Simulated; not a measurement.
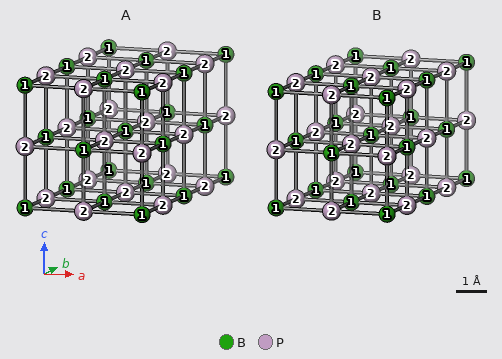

Two geometries of a crystal of BP (built on the rocksalt type), drawn at one scale. One is the start of a relaxation, the other its converged end. A ball-and-stick model of the conventional cell (4 times the calculation's cell), repeated 1 × 2 × 1 with one cell outlined, seen slightly off an axis. Lengths and directions refer to the drawn axes.

All numbers below come from DFT, PBEsol, plane waves, PAW. (plane-wave cutoff 420 eV; k-point mesh 8 × 8 × 8; occupations fermi dirac; smearing width 0.03 eV; no spin polarisation; cell and atoms relaxed; force threshold 0.01 eV/Å; at most 120 steps)

Which of the two is the end point?

Answer. Structure A is the relaxed one. The energy falls by 144 meV per atom in 5 accepted moves (7 points after the start). All forces vanish by symmetry, so only the cell relaxes. The pressure goes from 36.64 to 0.01 GPa. The SCF was repeated twice at an unchanged geometry on a basis and grid sized afresh for the cell, which shifted the energy by 2.6 meV per atom at most. No atom moves by more than 0.005 Å relative to the cell. Cell: a = b = c 4.059 → 4.279 Å (+5.4 %). Volume +17.2 %. Among the contacts that change: B1–P2 2.029 → 2.139 Å. The space group stays Fm-3m (No. 225).

Time and hardware: the PBEsol relaxation behind this (2 atoms in its input) took 1.6 s of wall time on 2 threads of AMD EPYC 7R13 (Zen 3), with a peak memory of 0.3 GiB. Launch command: `dft run input.yaml --threads 2 --pin off --max-ram 20275MiB --backend cpu --events-out ev --progress --plain --runs-dir out`. The host was shared, and the program was a development build.
